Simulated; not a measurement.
System: TiPbO₃, space group Pm-3m (No. 221) (cell built by us, not taken from a database).

Structure:
```xyz
5
Lattice="3.9355 0.0000 0.0000 0.0000 3.9355 0.0000 0.0000 0.0000 3.9355" Properties=species:S:1:pos:R:3 pbc="T T T"
Pb    0.0000    0.0000    0.0000
Ti    1.9678    1.9678    1.9678
O     1.9678    1.9678    0.0000
O     1.9678    0.0000    1.9678
O     0.0000    1.9678    1.9678
```

How it was computed, with an electronic-structure code: elastic stress-strain coefficients at zero temperature from small strains of the given cell, Voigt order xx yy zz yz xz xy, Cartesian axes of the cell vectors; plane waves with PAW datasets, Γ-centred k mesh. Level: r2SCAN, no spin polarisation.

wave cutoff 500 eV; k mesh 8×8×8; occupations fixed; ions relaxed; strain amplitude 0.002.

What does the calculation give for the Young's modulus as a function of direction in the xy, xz and yz planes?

Over all directions E runs from 245 to 274 GPa, a ratio of 1.12, so the solid is nearly isotropic. E is 245 GPa along x, y and z alike, and 274 GPa along the body diagonal x + y + z. The Hill averages are K = 192 GPa and G = 103 GPa, Poisson's ratio 0.27; K/G = 1.87.

Stiffness matrix C (GPa), Voigt order:
```
       xx     yy     zz     yz     xz     xy
xx  319.4  129.0  129.0    0.0    0.0    0.0
yy  129.0  319.4  129.0    0.0    0.0    0.0
zz  129.0  129.0  319.4    0.0    0.0    0.0
yz    0.0    0.0    0.0  108.5    0.0    0.0
xz    0.0    0.0    0.0    0.0  108.5    0.0
xy    0.0    0.0    0.0    0.0    0.0  108.5
```

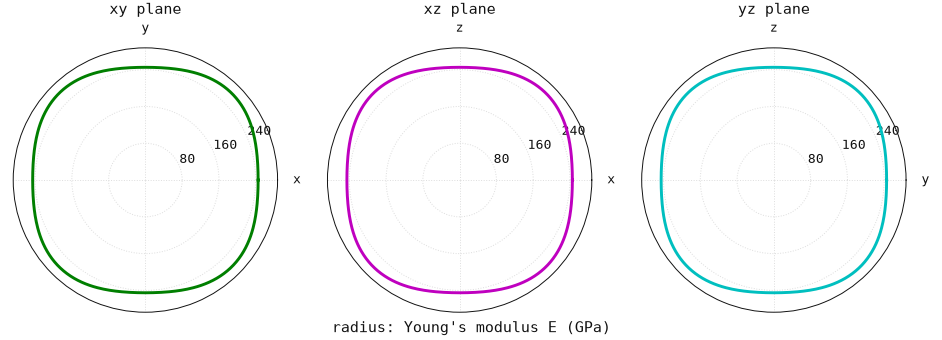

Note: cell is a saddle point at the zone centre.

The r2SCAN elastic-constant run behind this (5 atoms in its input) took 40 s of wall time on 2 threads of Arm Neoverse V2, with a peak memory of 0.62 GiB. Launch command: `dft run input.yaml --threads 2 --pin off --max-ram 7168MiB --backend cpu --events-out ev --progress --plain --runs-dir out`. The host was shared with other jobs. The program was a development build.
